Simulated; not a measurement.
## Co: 5 runs along one coordinate

System: Co (P6₃/mmc, 4 atoms in the cell).
Method: DFT, revPBE, plane waves (420 eV) with PAW, scalar-relativistic, no spin polarisation.

The 5 runs differ only in the geometry, by an even scaling of the cell at fixed fractional positions.

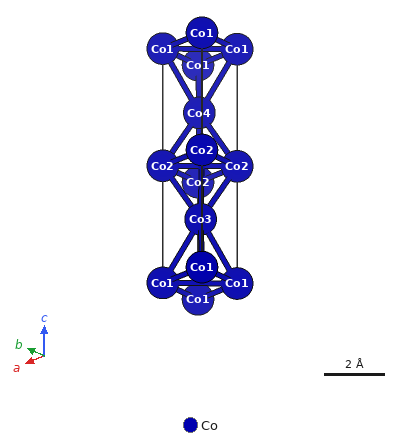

Figure 1. The structure of run 3 (ball-and-stick view of the cell of the calculation, seen at an oblique angle; atoms are numbered from 1 in the order of the input).

## Input of run 3
```yaml
crystal:
  lattice:
    - [2.495439765, 0.0, 0.0]
    - [-1.2477198825, 2.1611142301, 0.0]
    - [0.0, 0.0, 8.1230229046]
  atoms:
    - { symbol: Co, position: [0.0, 0.0, 1.0] }
    - { symbol: Co, position: [0.0, 0.0, 0.5] }
    - { symbol: Co, position: [0.3333333333, 0.6666666667, 0.25] }
    - { symbol: Co, position: [0.6666666667, 0.3333333333, 0.75] }
hamiltonian:
  xc: revpbe
  pseudopotentials:
    kind: paw
    paw:
      Co: "pseudopotentials/Co.paw"
basis:
  ecutwfc: 420
  fft_grid_basis: typed
kpoints:
  mp_grid: { grid: [16, 16, 5], shift: [0, 0, 0] }
magnetization:
  spin_polarized: false
scf:
  occupations: { method: fermi_dirac, width: 0.1 }
  lower_state_search: "off"
output:
  stress: true
  write_density: true
  write_potential: true
  elf: true
  volumetric_format: npy
```

Run 2 differs from it as follows:
```diff
-    - [2.495439765, 0.0, 0.0]
-    - [-1.2477198825, 2.1611142301, 0.0]
-    - [0.0, 0.0, 8.1230229046]
+    - [2.4630277877, 0.0, 0.0]
+    - [-1.2315138939, 2.1330446344, 0.0]
+    - [0.0, 0.0, 8.0175171587]
```

## Results, with one run withheld

```tsv
run	volume per atom (Å³)	free energy per atom, from the lowest run given (meV)	pressure (GPa)
1	9.267	130.78	40.90
2	10.531	?	?
3	10.952	0.00	−8.49
4	11.373	31.44	−15.16
5	11.794	78.50	−20.42
```

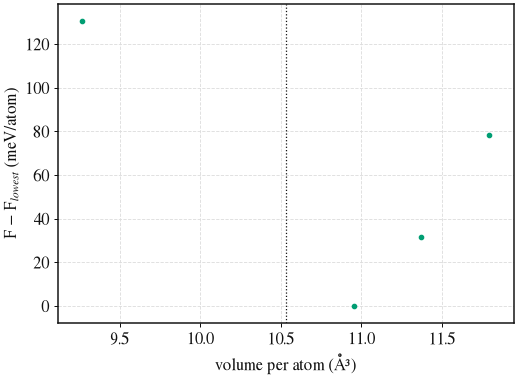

Figure 2. Free energy per atom of the runs given; the dotted line marks run 2.

Fit the runs given and predict run 2.

A quadratic polynomial in V^(−2/3) (the Birch–Murnaghan form), fitted to the 4 runs given, misses them by at most 0.36 meV per atom. With x = V^(−2/3) − 0.20504 Å⁻², it reads F = −7.0615 − 2292.9 x + 4.0095e+05 x² (meV per atom). At run 2 it gives −10.32 meV per atom, and the run itself gives −11.67. The slope of the fit gives a pressure −dF/dV of 0.41 GPa there, and the run prints −0.05 GPa. The two needn't agree exactly: the fit is approximate, and the printed stress carries an error of its own. The fit has its minimum at 10.549 Å³ per atom, where V d²F/dV² gives 234 GPa. Cell shape and fractional positions are held, so this is the stiffness under even scaling; the relaxed bulk modulus wasn't computed.

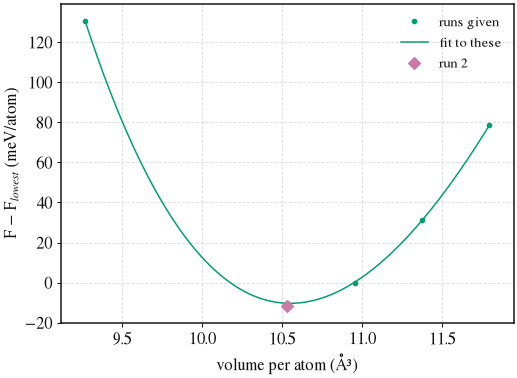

Figure 3. The fit and the withheld run.

## Output, shortened to warnings, some set-up lines, iterations and results (run 2)
```
Basis set: ecut = 420 eV, 789 PW (Γ)
Symmetry: 24 space group operations
k-points: 90 of 1280
Initial density: superposition of atomic densities (neutral atoms: chi_scale 0, normalization atom), corrected by the library's trained network
[...]
SCF iter   1: F=—  HF=-20517.754559 eV  |F-HF|=—  |Δ(HF+E_count)|=         —  Δρ=1.04e-2  dr2=3.57e-2  ethr=1.77e-3  ⟨swp⟩=5.1  Hψ=10976  notcnv=0  defer=5
SCF iter   2: F=—  HF=-20517.755447 eV  |F-HF|=—  |Δ(HF+E_count)|=   8.88e-4  Δρ=4.50e-3  dr2=7.40e-3  ethr=5.25e-5  ⟨swp⟩=1.2  Hψ=4650  notcnv=0  defer=6
SCF iter   3: F=—  HF=-20517.755585 eV  |F-HF|=—  |Δ(HF+E_count)|=   1.38e-4  Δρ=1.00e-3  dr2=4.00e-4  ethr=1.09e-5  ⟨swp⟩=1.0  Hψ=3679  notcnv=0  defer=6
SCF iter   4: F=—  HF=-20517.755613 eV  |F-HF|=—  |Δ(HF+E_count)|=   2.77e-5  Δρ=2.29e-4  dr2=1.62e-5  ethr=5.89e-7  ⟨swp⟩=1.7  Hψ=4627  notcnv=0  defer=6
SCF iter   5: F=—  HF=-20517.755626 eV  |F-HF|=—  |Δ(HF+E_count)|=   1.31e-5  Δρ=9.30e-5  dr2=2.62e-6  ethr=2.38e-8  ⟨swp⟩=2.1  Hψ=5943  notcnv=0  defer=6
SCF iter   6: F=—  HF=-20517.755626 eV  |F-HF|=—  |Δ(HF+E_count)|=   1.45e-7  Δρ=3.98e-5  dr2=2.80e-7  ethr=3.85e-9  ⟨swp⟩=2.1  Hψ=6119  notcnv=0  defer=6
SCF iter   7: F=—  HF=-20517.755626 eV  |F-HF|=—  |Δ(HF+E_count)|=   1.43e-9  Δρ=3.14e-5  dr2=4.17e-7  ethr=1.47e-10  ⟨swp⟩=7.8  Hψ=23951  notcnv=0
SCF iter   8: F=-20517.755626 eV  HF=-20517.755626 eV  |F-HF|=5.45e-9  |Δ(HF+E_count)|=   1.68e-8  Δρ=7.26e-6  dr2=6.71e-9  ethr=1.47e-10  ⟨swp⟩=6.1  Hψ=23715  notcnv=0
SCF 1 converged in 8 iterations: F = -20517.755626 eV  dr2 = 6.71e-9
SCF converged after 8 iterations
Free energy (F): -20517.755626 eV
Harris-Foulkes:  -20517.755626 eV  (|F-HF|=5.45e-9)
Internal energy: -20517.428648 eV  (E = F + TS)
E sigma→0 (E₀):  -20517.592137 eV
Entropy (-TS):   -0.326978 eV (-81.745 meV/atom)
Fermi energy:    19.370857 eV
--- Per-component energies (eV) ---
  E_band       = -930.495715
  E_kinetic    = 1819.439882
  E_local      = -11151.310036  (includes V_loc(G=0)·N_el)
  E_nonlocal   = 1808.778311
  E_hartree    = 4681.758738
  E_xc         = -638.198209
  E_vxc        = -822.847778  (∫ρ·V_xc dr)
  E_paw        = -6070.628377  (= ΣΔE_a)
  E_vpaw       = -1948.068460  (= ΣTr[D̂ρ^β])
  E_aug_tail   = 0.000394  (compensation charges beyond the density's cutoff)
  E_ewald      = -10967.137534
  E_core_change = -0.131816  (= ΣΔE_core)
  E_smearing   = -0.326978  (= −TS)
  E_closure    = -0.000000  (closes the sum)
  Σ components = -20517.755626   (vs F -20517.755626, Δ=0.00e0)
--- Stress (GPa, compression-positive) ---
       -0.067202       0.000000       0.000000
        0.000000      -0.067202       0.000000
        0.000000       0.000000      -0.024510
  P = ⅓ Tr σ = -0.0530 GPa (-0.530 kbar)
```

Notes: The run has no spin polarisation, so a magnetic state may lie lower.

Cost: 5 timed runs behind this (revPBE equation of state; inputs of 4 atoms) took 8.1 to 12 s of wall time each (median 11 s), on 2 threads (processor not recorded). The program was a development build.
